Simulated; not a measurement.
Input file:

```
crystal:
  lattice:
    - [-1.6845953524, 1.6845953524, 7.227574475]
    - [1.6845953524, -1.6845953524, 7.227574475]
    - [1.6845953524, 1.6845953524, -7.227574475]
  atoms:
    - { symbol: Al, position: [0.0, 0.0, 0.0] }
    - { symbol: "N", position: [0.4341327563, 0.9341327563, 0.5] }
    - { symbol: In, position: [0.3414686933, 0.3414686933, 0.0] }
    - { symbol: "N", position: [0.75, 0.25, 0.5] }
    - { symbol: In, position: [0.6585313067, 0.6585313067, 0.0] }
    - { symbol: "N", position: [0.0658672437, 0.5658672437, 0.5] }
kpoints:
  mp_grid: { grid: [10, 10, 10] }
  band_path:
    path:
      - [0.0, 0.0, 0.0]
      - [0.0, 0.0, 0.5]
      - [0.25, 0.25, 0.25]
      - [0.0, 0.5, 0.0]
      - [0.5, 0.5, -0.5]
      - [0.2635814473, 0.7364185527, -0.2635814473]
      - [-0.2635814473, 0.2635814473, 0.2635814473]
      - [-0.0271628947, 0.0271628947, 0.5]
      - [0.5, 0.5, -0.0271628947]
    npoints: 1
hamiltonian:
  xc: r2scan
scf:
  occupations: { method: fixed }
  n_extra_bands: 5
output:
  forces: true
  stress: true
  eigenvalues: true
  write_density: true
  write_potential: true
  elf: true
  volumetric_format: npy
```

Command:

```sh
dft run input.yaml --threads 4 --pin off --max-ram 6451MiB --backend cpu --events-out ev --progress --plain --runs-dir out
```

Below, planes, directions and counts refer to the conventional cell (a = 3.37 Å, b = 3.37 Å, c = 14.46 Å, α = 90.00°, β = 90.00°, γ = 90.00°).

Space group I-4m2; started from the ordered alloy on zincblende lattice prototype, which need not be the ambient phase.

These are results of DFT, r2SCAN, plane waves, PAW, not measurements.

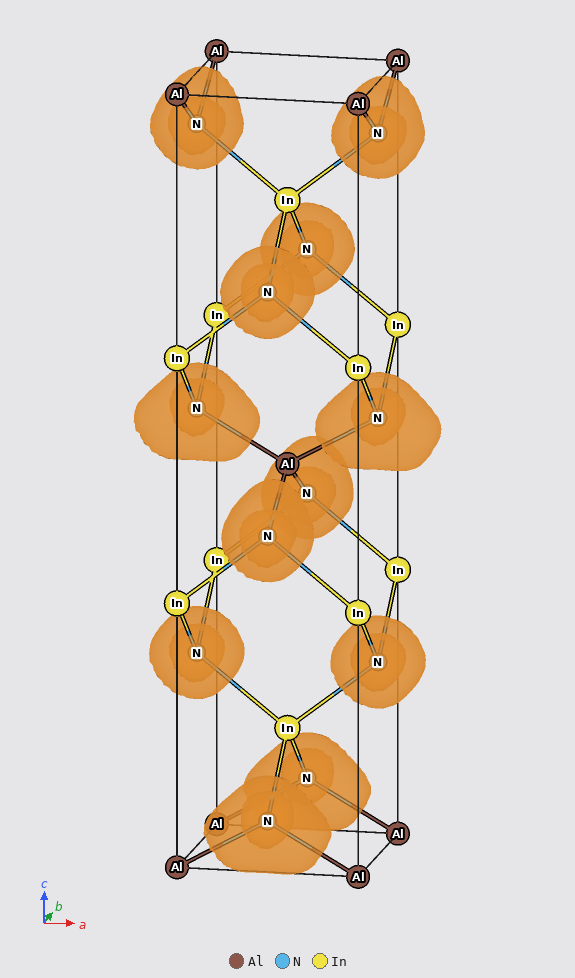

AlIn2N3. Isosurface of the electron localisation function at 0.75 (orange), seen slightly off an axis. Only the valence region is drawn (cores and ρ < 0.01 e/Å³ removed). Sticks mark near contacts.

Q: Identify the bonds, lone pairs and shells in this picture.

A: The surface consists of four regions on N in which the atom's valence shell and bonds are merged and two regions wrapped around N (the valence shell of each), counted in one cell of 12 atoms. Regions shared between cells count once. Along the contacts the grid gives the following. Al–N (1.94 Å): the ELF peaks at about 0.90 between the atoms; a polar covalent bond. In–N (2.14 Å): the ELF peaks at about 0.85 in the valence shell of N, 0.7 Å from its nucleus, and is about 0.25 at the midpoint (no shared electron pair shows on this line).

Q: Does the calculation make it a metal, or give it a gap?

A: It is gapped, with a Kohn–Sham gap of 0.85 eV at the computed k-points, an upper bound to the gap of this method.

Cost: the r2SCAN single point behind this (6 atoms in its input) took 24 s of wall time on 4 threads of Arm Neoverse V1, with a peak memory of 0.68 GiB. The host was shared, so the time is rough. The program was a development build.
